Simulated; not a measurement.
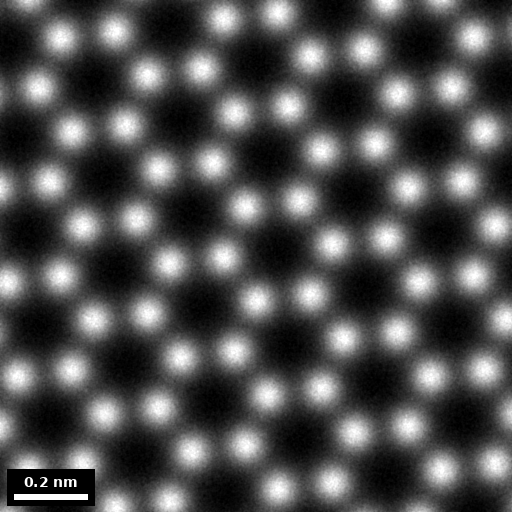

Integrated-DPC-like image of Ni (P6_3/mmc, No. 194). Simulated as the projected potential of neutral atoms (B = 0.8 Å²) blurred by a 0.61 Å probe, the thin-sample limit of integrated differential phase contrast. Shot noise was added. Structure used: coordinates from a relaxation at fixed volume with the program, DFT HSE06, scalar-relativistic, plane waves, PAW; the starting structure was generated, so it need not be a known form of this composition.

```cif
data_structure
_symmetry_space_group_name_H-M 'P6_3/mmc'
_symmetry_Int_Tables_number 194
_cell_length_a 2.5893
_cell_length_b 2.5893
_cell_length_c 4.0816
_cell_angle_alpha 90.000
_cell_angle_beta 90.000
_cell_angle_gamma 120.000
_cell_volume 23.70
loop_
_atom_site_label
_atom_site_type_symbol
_atom_site_symmetry_multiplicity
_atom_site_Wyckoff_symbol
_atom_site_fract_x
_atom_site_fract_y
_atom_site_fract_z
_atom_site_occupancy
Ni1 Ni 2 d 0.33333 0.66667 0.75000 1
```

> Which beam direction gives this image, [101], [100], [310] or [001]? (Directions equivalent by symmetry count as one.)

[001]. The projected cells are 2.19 × 2.49 Å, 116° for [101]; 2.24 × 4.08 Å, 90° for [100]; 0.85 × 4.08 Å, 90° for [310]; 2.59 × 2.59 Å, 120° for [001], and the image repeats as the [001] one does.

Cost: the HSE06 fixed-volume relaxation behind this (2 atoms in its input) needed 3.5 min of wall time on 4 threads (processor not recorded). The program was a development build.
